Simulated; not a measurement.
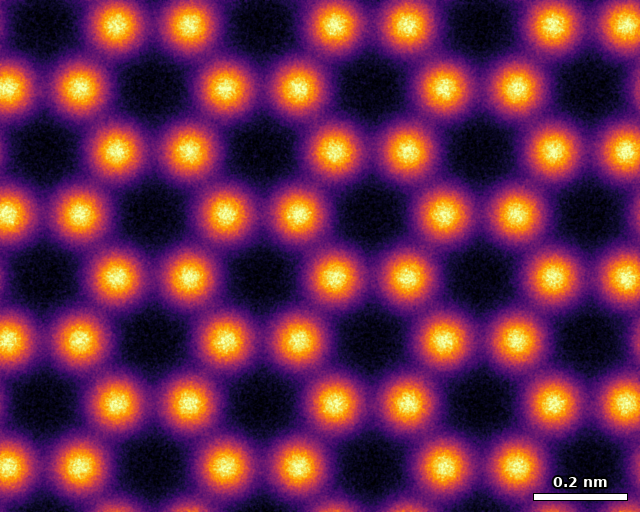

Z-contrast image of Pd (P6_3/mmc, No. 194). Simulated incoherent Z contrast: every atom adds Z^1.6 spread by a probe of 0.87 Å full width; channelling and multiple scattering are left out. The probe carries 15 % of its weight in a tail 2.5 times as wide. The display is stretched by a gamma of 0.8; percentages refer to the linear signal. Shot noise was added. Structure used: the end point of a relaxation at fixed volume with DFT r2SCAN, scalar-relativistic, plane waves, PAW; the starting structure was generated, so it need not be a known form of this composition.

```yaml
crystal:
  lattice:
    - [2.75830, 0.00000, 0.00000]
    - [-1.37915, 2.38876, 0.00000]
    - [0.00000, 0.00000, 4.67155]
  atoms:
    - { symbol: Pd, position: [0.33333, 0.66667, 0.75000] }
    - { symbol: Pd, position: [0.66667, 0.33333, 0.25000] }
```

### Which beam direction gives this image, [001], [210], [311] or [100]? (Directions equivalent by symmetry count as one.)

[001]. The projected cells are 2.76 × 2.76 Å, 120° for [001]; 1.38 × 2.34 Å, 90° for [210]; 1.67 × 2.13 Å, 91° for [311]; 2.39 × 4.67 Å, 90° for [100], and the image repeats as the [001] one does.

Run time: the r2SCAN fixed-volume relaxation behind this (2 atoms in its input) needed 32 s of wall time on 2 threads (processor not recorded). The program was a development build.
